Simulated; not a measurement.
# Geometry relaxation, with input and output: Sb3S2 (part 2 of 2)

The same run, continued: Sb3S2 (5 atoms in the cell); DFT PBE, scalar-relativistic, plane waves, PAW, no spin polarisation; cutoff 420 eV, 12×12×12 k-mesh, Gaussian smearing of 0.1 eV. The structure was made by a generator, so it may or may not be a known phase.

Geometry of the input (Å; fractional positions):
```
4.2813  2.4718  2.2276
-4.2813  2.4718  2.2276
0.0000  -4.9436  2.2276
Sb 0.5000  -0.0000  -0.0000
Sb -0.0000  0.5000  -0.0000
Sb 0.0000  0.0000  0.5000
S  0.6983  0.6983  0.6983
S  0.3017  0.3017  0.3017
```

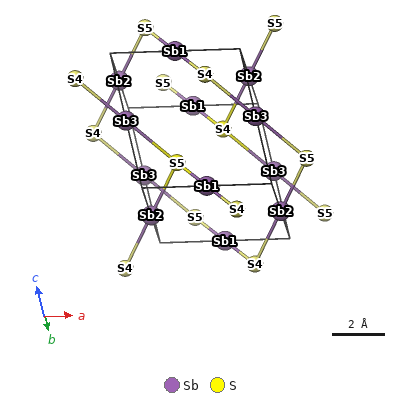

The geometry at step 2 of the log (ball-and-stick view of the cell of the calculation, seen at an oblique angle; neighbours outside the cell are drawn fainter; atoms are numbered from 1 in the order of the input).

### Log, continued
```
SCF iter   1: F=—  HF=-21257.063793 eV  |F-HF|=—  |Δ(HF+E_count)|=         —  Δρ=8.32e-5  dr2=1.10e-5  ethr=5.29e-8  ⟨swp⟩=3.0  Hψ=34122  notcnv=0
preconditioner: auto → LDOS  [metal: Δε(μ)=0.005 eV  Ē_g=8.226 eV  σ=0.100 eV  W_gap=0.03  n_scr=24 (ndim 8)  ℏωp=16.2 eV  f_vac=0.021  D(μ)=2.06/eV (n_scr^D=12)  β→1.0]
SCF iter   2: F=—  HF=-21257.063740 eV  |F-HF|=—  |Δ(HF+E_count)|=   5.31e-5  Δρ=3.89e-5  dr2=3.86e-6  ethr=1.94e-8  ⟨swp⟩=2.0  Hψ=9181  notcnv=0
SCF iter   3: F=—  HF=-21257.063739 eV  |F-HF|=—  |Δ(HF+E_count)|=   1.03e-6  Δρ=1.53e-5  dr2=6.00e-7  ethr=6.77e-9  ⟨swp⟩=2.0  Hψ=9187  notcnv=0
SCF iter   4: F=-21257.063739 eV  HF=-21257.063739 eV  |F-HF|=1.17e-8  |Δ(HF+E_count)|=   1.31e-7  Δρ=3.50e-6  dr2=2.56e-8  ethr=1.06e-10  ⟨swp⟩=7.9  Hψ=44072  notcnv=0
SCF 4 converged in 4 iterations: F = -21257.063739 eV  dr2 = 2.56e-8
relax step   4: F+E_penalty+E_count = -21257.06373879 eV  Δ(F+E_penalty+E_count) = -1.470e-4 eV  max|allowed force component| = 2.335e-4 eV/Å  Δτ_max = 0.0021 Å  P = -0.010 GPa  Ω = 141.717 Å³  energy of the carried Pulay correction = -4.163e-5 eV  (4 SCF iters, dr2 threshold 6.06e-8 eV, accepted)
Initial wavefunctions: pseudopotential atomic-orbital guess (no wavefunctions were taken with the density)
iter 1 solved again at ethr=3.26e-7 eV; its pass at ethr=3.10e-3 eV (dr2=1.86e-4 eV) is discarded
SCF iter   1: F=—  HF=-21257.063832 eV  |F-HF|=—  |Δ(HF+E_count)|=         —  Δρ=5.08e-6  dr2=3.41e-8  ethr=3.26e-7  ⟨swp⟩=3.0  Hψ=44629  notcnv=0
eigensolver tolerance schedule: the retry pair's looser diagonalisation over-reported the residual by 5444.42 of it (diagonalisation noise at 1.34 of the residual, at the tolerance the schedule requests for it); recorded, not acted on — ethr = c·dr2/N_el stays at c = 1.0e-1
SCF iter   2: F=—  HF=-21257.063778 eV  |F-HF|=—  |Δ(HF+E_count)|=   5.36e-5  Δρ=3.55e-6  dr2=2.35e-8  ethr=5.98e-11  ⟨swp⟩=3.1  Hψ=14588  notcnv=0
SCF iter   3: F=—  HF=-21257.063778 eV  |F-HF|=—  |Δ(HF+E_count)|=   8.76e-9  Δρ=7.43e-7  dr2=1.22e-9  ethr=4.12e-11  ⟨swp⟩=2.4  Hψ=10430  notcnv=0
SCF iter   4: F=—  HF=-21257.063778 eV  |F-HF|=—  |Δ(HF+E_count)|=  3.46e-10  Δρ=2.43e-7  dr2=1.45e-10  ethr=2.13e-12  ⟨swp⟩=2.0  Hψ=8787  notcnv=0
SCF iter   5: F=-21257.063778 eV  HF=-21257.063778 eV  |F-HF|=3.64e-12  |Δ(HF+E_count)|=  1.09e-11  Δρ=1.09e-7  dr2=2.81e-11  ethr=1.00e-12  ⟨swp⟩=7.2  Hψ=32018  notcnv=0
SCF 5 converged in 5 iterations: F = -21257.063778 eV  dr2 = 2.81e-11
relax step   5: F+E_penalty+E_count = -21257.06377840 eV  Δ(F+E_penalty+E_count) = -3.962e-5 eV  max|allowed force component| = 2.440e-4 eV/Å  Δτ_max = 0.0000 Å  P = -0.010 GPa  Ω = 141.717 Å³  stress off target by 1.23e-2 GPa  SCF on the basis re-selected at this cell (its energy is not comparable with the rows above)  (5 SCF iters)
basis re-selected at this cell: Δ(F+E_penalty+E_count) = -3.962e-5 eV, ΔP = -0.000 GPa vs the last step (what re-selecting the basis moved, of the pressure what is left beyond the Pulay correction that the steps carried, after the strain that the cell walked since its last selection, with what the two solves' SCF thresholds leave and, on support functions, any second-order correction that the steps lacked; it is no measure of the basis error at this ecutwfc). This SCF's stress stands 1.23e-2 GPa from its target on what of the cell is left free (relax.cell.stress_tol is 5.00e-2 GPa) and its largest allowed force component is 2.44e-4 eV/Å (relax.f_tol is 1.00e-2 eV/Å): within both
SCF converged after 5 iterations
Free energy (F): -21257.063778 eV
Harris-Foulkes:  -21257.063778 eV  (|F-HF|=3.64e-12)
Internal energy: -21257.053467 eV  (E = F + TS)
E sigma→0 (E₀):  -21257.058623 eV
Entropy (-TS):   -0.010312 eV (-2.062 meV/atom)
Fermi energy:    7.487410 eV
--- Per-component energies (eV) ---
  E_band       = -593.234481
  E_kinetic    = 829.260585
  E_local      = -5500.985496  (includes V_loc(G=0)·N_el)
  E_nonlocal   = 1142.767838
  E_hartree    = 2442.441572
  E_xc         = -607.173294
  E_vxc        = -460.242846  (∫ρ·V_xc dr)
  E_paw        = -14924.269044  (= ΣΔE_a)
  E_vpaw       = -1488.917593  (= ΣTr[D̂ρ^β])
  E_aug_tail   = -0.000001  (compensation charges beyond the density's cutoff)
  E_ewald      = -4639.095626
  E_smearing   = -0.010312  (= −TS)
  E_closure    = 0.000000  (closes the sum)
  Σ components = -21257.063778   (vs F -21257.063778, Δ=0.00e0)
--- Forces (eV/Å), atoms counted from 1 ---
  atom   1  Sb     0.00000000    -0.00000000     0.00000000
  atom   2  Sb    -0.00000000    -0.00000000    -0.00000000
  atom   3  Sb     0.00000000     0.00000000     0.00000000
  atom   4  S      0.00000000     0.00000000     0.00024405
  atom   5  S      0.00000000    -0.00000000    -0.00024405
  max |Σ_I F_I| component: 1.35e-28 eV/Å
--- Stress (GPa, compression-positive) ---
       -0.009554       0.000000      -0.000000
        0.000000      -0.009554      -0.000000
        0.000000      -0.000000      -0.012294
  P = ⅓ Tr σ = -0.0105 GPa (-0.105 kbar)
--- Band table (eV; the first three rows and the last of 189) ---
  k-point 0: bands = ["-21.6366", "-21.6140", "-21.6140", "-21.5941", "-21.5854", "-21.5854", "-21.5788", "-21.5788", "-21.5704", "-21.5270", "-21.5270", "-21.5057", "-21.5047", "-21.5047", "-21.4499", "-6.4845", "-4.8382", "-1.4752", "-0.7835", "-0.7835", "2.6668", "2.6668", "3.8288", "4.3092", "4.3092", "5.6003", "6.5327", "6.5327", "7.0334", "9.3356", "9.8927", "9.8927", "11.5652", "11.5652", "12.1062"]
  k-point 1: bands = ["-21.6360", "-21.6140", "-21.6134", "-21.5939", "-21.5853", "-21.5853", "-21.5788", "-21.5787", "-21.5705", "-21.5274", "-21.5263", "-21.5059", "-21.5050", "-21.5048", "-21.4512", "-6.4616", "-4.8690", "-1.4635", "-0.8324", "-0.7921", "2.6731", "2.6847", "3.8345", "4.3482", "4.4696", "5.5465", "6.4575", "6.5690", "7.0021", "9.2780", "9.8171", "9.8615", "11.6266", "11.6685", "12.1563"]
  k-point 2: bands = ["-21.6346", "-21.6140", "-21.6117", "-21.5931", "-21.5852", "-21.5851", "-21.5788", "-21.5783", "-21.5708", "-21.5284", "-21.5243", "-21.5065", "-21.5057", "-21.5050", "-21.4550", "-6.3942", "-4.9576", "-1.4361", "-0.9549", "-0.8152", "2.7090", "2.7340", "3.8843", "4.4515", "4.8515", "5.4366", "6.2589", "6.6319", "6.9301", "9.0880", "9.6441", "9.8747", "11.5311", "11.9010", "12.0575"]
  k-point 188: bands = ["-21.6263", "-21.6263", "-21.6025", "-21.5886", "-21.5873", "-21.5873", "-21.5762", "-21.5762", "-21.5762", "-21.5604", "-21.5081", "-21.5076", "-21.5076", "-21.4727", "-21.4727", "-5.8961", "-5.0279", "-2.3249", "-2.3249", "1.1858", "2.0393", "2.0393", "3.3718", "4.7410", "5.4854", "5.4854", "6.6127", "6.6127", "7.9524", "10.1691", "11.0079", "11.0608", "11.0608", "11.9596", "11.9596"]
--- Relaxed structure (4 steps of the walk, 4 accepted, 1 SCFs on fresh bases) ---
  F+E_penalty+E_count = -21257.06377840 eV   max|allowed force component| = 2.440e-4 eV/Å   (the final SCF, on the basis selected at the relaxed cell)
  cell:  # Å, volume = 141.7172 Å³
    - [4.279592026272217, 2.470823608390041, 2.23371235125356]
    - [-4.279592026272217, 2.470823608390041, 2.23371235125356]
    - [2.371023454329936e-34, -4.941647216780082, 2.23371235125356]
  atoms:
    - { symbol: Sb, position: [0.4999999999999999, 0.0, 2.7755575615628914e-17] }
    - { symbol: Sb, position: [0.0, 0.4999999999999999, 2.7755575615628914e-17] }
    - { symbol: Sb, position: [2.7755575615628914e-17, 2.7755575615628914e-17, 0.4999999999999999] }
    - { symbol: S, position: [0.7000882217787551, 0.7000882217787551, 0.7000882217787551] }
    - { symbol: S, position: [0.29991177822124476, 0.29991177822124476, 0.29991177822124476] }
```

### Trajectory as extended XYZ (Å, eV, eV/Å), 5 frames, from step=1 to step=5
```
5
Lattice="4.2813 2.4718 2.2276 -4.2813 2.4718 2.2276 0.0000 -4.9436 2.2276" Properties=species:S:1:pos:R:3:forces:R:3 step=1 energy=-21257.06333 pressure_GPa=0.03
Sb    2.1406    1.2359    1.1138    0.0000   0.0000   0.0000
Sb   -2.1406    1.2359    1.1138    0.0000   0.0000   0.0000
Sb    0.0000   -2.4718    1.1138    0.0000   0.0000   0.0000
S     0.0000    0.0000    4.6663    0.0000   0.0000   0.0237
S     0.0000    0.0000    2.0165    0.0000   0.0000  -0.0237
5
Lattice="4.2803 2.4712 2.2319 -4.2803 2.4712 2.2319 0.0000 -4.9424 2.2319" Properties=species:S:1:pos:R:3:forces:R:3 step=2 energy=-21257.06350 pressure_GPa=-0.03
Sb    2.1401    1.2356    1.1159    0.0000   0.0000   0.0000
Sb   -2.1401    1.2356    1.1159    0.0000   0.0000   0.0000
Sb    0.0000   -2.4712    1.1159    0.0000   0.0000   0.0000
S     0.0000    0.0000    4.6766    0.0000   0.0000   0.0213
S     0.0000    0.0000    2.0189    0.0000   0.0000  -0.0213
5
Lattice="4.2728 2.4669 2.2359 -4.2728 2.4669 2.2359 0.0000 -4.9338 2.2359" Properties=species:S:1:pos:R:3:forces:R:3 step=3 energy=-21257.06359 pressure_GPa=0.11
Sb    2.1364    1.2335    1.1180    0.0000   0.0000   0.0000
Sb   -2.1364    1.2335    1.1180    0.0000   0.0000   0.0000
Sb    0.0000   -2.4669    1.1180    0.0000   0.0000   0.0000
S     0.0000    0.0000    4.6939    0.0000   0.0000  -0.0021
S     0.0000    0.0000    2.0138    0.0000   0.0000   0.0021
5
Lattice="4.2796 2.4708 2.2337 -4.2796 2.4708 2.2337 0.0000 -4.9416 2.2337" Properties=species:S:1:pos:R:3:forces:R:3 step=4 energy=-21257.06374 pressure_GPa=-0.01
Sb    2.1398    1.2354    1.1169    0.0000   0.0000   0.0000
Sb   -2.1398    1.2354    1.1169    0.0000   0.0000   0.0000
Sb    0.0000   -2.4708    1.1169    0.0000   0.0000   0.0000
S     0.0000    0.0000    4.6914    0.0000   0.0000   0.0002
S     0.0000    0.0000    2.0097    0.0000   0.0000  -0.0002
5
Lattice="4.2796 2.4708 2.2337 -4.2796 2.4708 2.2337 0.0000 -4.9416 2.2337" Properties=species:S:1:pos:R:3:forces:R:3 step=5 energy=-21257.06378 pressure_GPa=-0.01
Sb    2.1398    1.2354    1.1169    0.0000   0.0000   0.0000
Sb   -2.1398    1.2354    1.1169    0.0000   0.0000   0.0000
Sb    0.0000   -2.4708    1.1169    0.0000   0.0000   0.0000
S     0.0000    0.0000    4.6914    0.0000   0.0000   0.0002
S     0.0000    0.0000    2.0097    0.0000   0.0000  -0.0002
```

### Summary

```tsv
quantity	value
outcome	converged
space group (tolerance 0.01 Å)	R-3m (166)
electrons treated	57
free energy	−21257.0638 eV
Fermi energy	7.487 eV
gap on the k-point mesh	none (metallic)
pressure	−0.01 GPa
final volume	141.72 Å³
largest force (length of the vector) at the end	under 0.001 eV/Å
final cell	a = 5.423 Å, b = 5.423 Å, c = 5.423 Å, α = 104.21°, β = 104.21°, γ = 104.21°
hardware	1 thread of Arm Neoverse V2, 240 GiB of memory available, shared host
wall time	4.7 min
peak memory	0.88 GiB
```

### Notes

The cell holds an odd number of electrons but the run has no spin polarisation.
